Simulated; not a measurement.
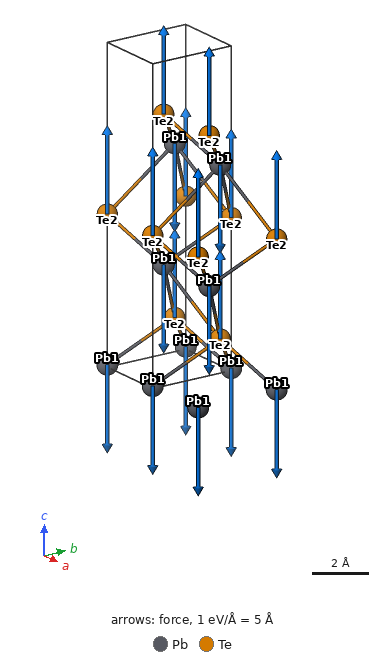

Starting geometry of a crystal of TePb (built on the rhombohedral host type) with the computed forces as blue arrows. A ball-and-stick model of the conventional cell (3 times the calculation's cell), repeated 2 × 1 × 1 with one cell outlined, seen slightly off an axis. Lengths and directions refer to the drawn axes.

Level of theory: DFT, PBE, plane waves, PAW. Set-up: plane-wave cutoff 420 eV; k-point mesh 6 × 6 × 6; occupations fermi dirac; smearing width 0.02 eV; no spin polarisation; cell and atoms relaxed; force threshold 0.005 eV/Å.

Question: What follows when this structure is relaxed?

Answer: It isn't relaxed: the largest force vector, on Te atoms, is 0.65 eV/Å. The atoms end up moving mostly along the starting forces (cosine between the two patterns 1.00). After 5 accepted moves (6 points after the start) the energy has fallen by 52.4 meV per atom. The largest force component goes from 0.65 to 0.0011 eV/Å. Pressure: 3.59 GPa at the start and −0.04 GPa at the end. At 1 point the geometry stayed and the basis and grid were re-selected for the new cell (energy shift of 0.2 meV per atom at most each time). The largest moves relative to the cell, 0.18 Å, are those of Pb1 and Te2. Te2 goes along +c. By element the largest moves are Te 0.18 Å, Pb 0.18 Å. Cell: a = b 4.486 → 4.647 Å (+3.6 %), c 11.820 → 11.386 Å (−3.7 %). Volume +3.4 %. Some distances before and after: Pb1–Te2 3.012 → 3.257 Å, Pb1–Te2 (another image) 3.532 → 3.316 Å. Among the angles between lasting bonds that change: Te2–Pb1–Te2 96.3° → 91.0°, Pb1–Te2–Pb1 96.3° → 91.0°. The space group stays R3m (No. 160). Cost: 11 s on 2 threads of AMD EPYC 7R13 Processor (Zen 3), with other jobs on the host, peak memory 0.53 GiB.
